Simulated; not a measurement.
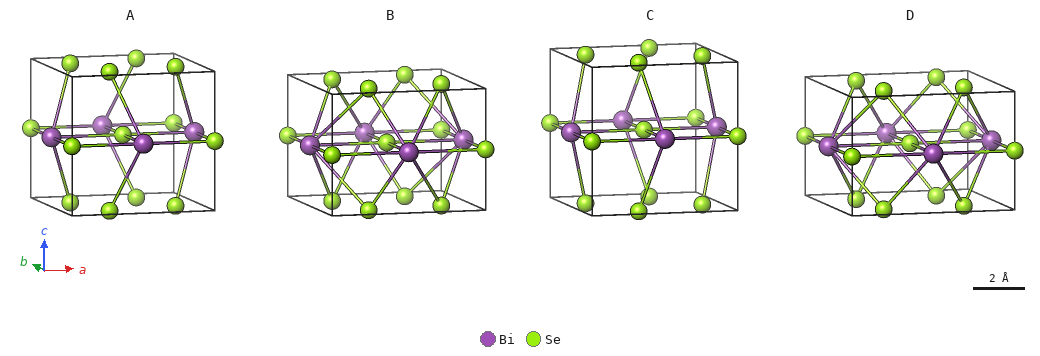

4 geometries from one relaxation of crystalline BiSe3 (a generated structure, set up in P4/mbm) (coarse preliminary run), in shuffled order. The picture is a ball-and-stick view of the cell of the calculation, seen from a free direction.

Level of theory: DFT PBE, scalar-relativistic, plane waves, PAW. (plane-wave cutoff 420 eV; k-point mesh 4 × 4 × 4; occupations gaussian; smearing width 0.1 eV; no spin polarisation; cell and atoms relaxed; force threshold 0.04 eV/Å; at most 70 steps)

Question: Put them in the order of the run, from the start to the converged end.

Answer: D, B, A, C. They are steps 0, 3, 6, 19, at +2.745 eV per cell of the calculation, +1.798 eV per cell of the calculation, +0.960 eV per cell of the calculation relative to the last. Over 15 accepted moves (19 points after the start) the energy falls by 2.745 eV per cell of the calculation. Largest force component: 0.32 eV/Å at the start, 0.0031 eV/Å at the end. Pressure: −5.90 GPa at the start and −0.04 GPa at the end. The line search rejected the trial steps at points 9, 12 of the run, counted from 0. At 2 points the geometry stayed and the basis and grid were re-selected for the new cell (energy shift of 56.2 meV per cell of the calculation at most each time). The largest moves relative to the cell, 0.83 Å, are those of Se atoms. Bi stays in place. The drawn cell changes as follows: a = b 6.709 → 6.007 Å (−10.5 %), c 4.729 → 5.933 Å (+25.4 %); the volume changes by +0.6 %. Among the contacts that change: Se–Se 4.506 → 2.372 Å, Bi–Se 3.435 → 4.263 Å, Se–Se 3.351 → 3.767 Å, Bi–Se 3.354 → 3.004 Å. New near contacts form, among them: Se–Se (4.51 → 2.37 Å). Among the angles between lasting bonds that change: Se–Bi–Se 92.8° → 136.4°, Bi–Se–Bi 92.8° → 136.4°. The space group stays P4/mbm (No. 127). Cost: 15 min on 1 thread of Arm Neoverse N1 (shared host), peak memory 0.59 GiB.
